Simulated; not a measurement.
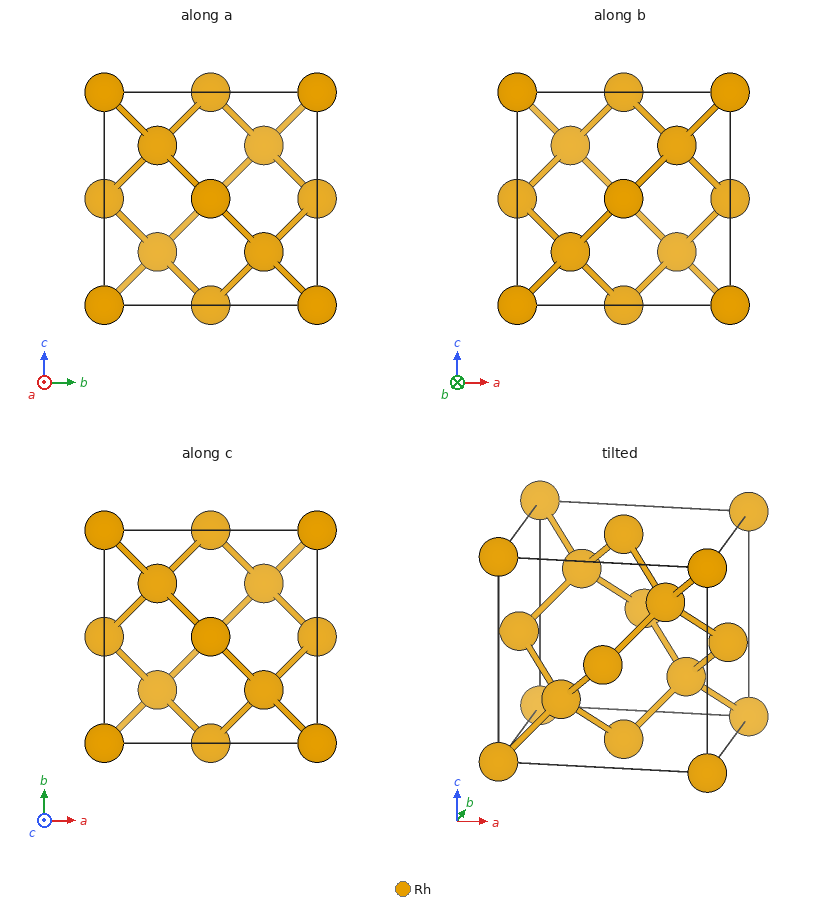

The figure gives a ball-and-stick picture of the atoms, viewed along the a axis, along the b axis, along the c axis and slightly off an axis. The frame is the conventional unit cell; atoms at its boundary are shown with their periodic copies.

Lattice parameters: a = 5.392 Å, b = 5.392 Å, c = 5.392 Å, α = 90.00°, β = 90.00°, γ = 90.00°. Put a along x and b in the xy plane.

Question: From the views, write a POSCAR file.

Answer:
```
Rh
1.0
     5.392    0.000    0.000
     0.000    5.392    0.000
     0.000    0.000    5.392
Rh
8
Direct
  0.7500 0.7500 0.2500
  0.0000 0.5000 0.5000
  0.7500 0.2500 0.7500
  0.0000 0.0000 0.0000
  0.2500 0.7500 0.7500
  0.5000 0.5000 0.0000
  0.2500 0.2500 0.2500
  0.5000 0.0000 0.5000
```

The structure was taken from a structure type filled with this element by a generator (whether the element takes this form wasn't checked). The structure drawn was relaxed with DFT, LDA (PW92), plane waves (420 eV) with PAW, scalar-relativistic.

The run behind this (2 atoms in its input) took 3.5 s (wall time) on 2 threads (processor not recorded). The program was a development build.
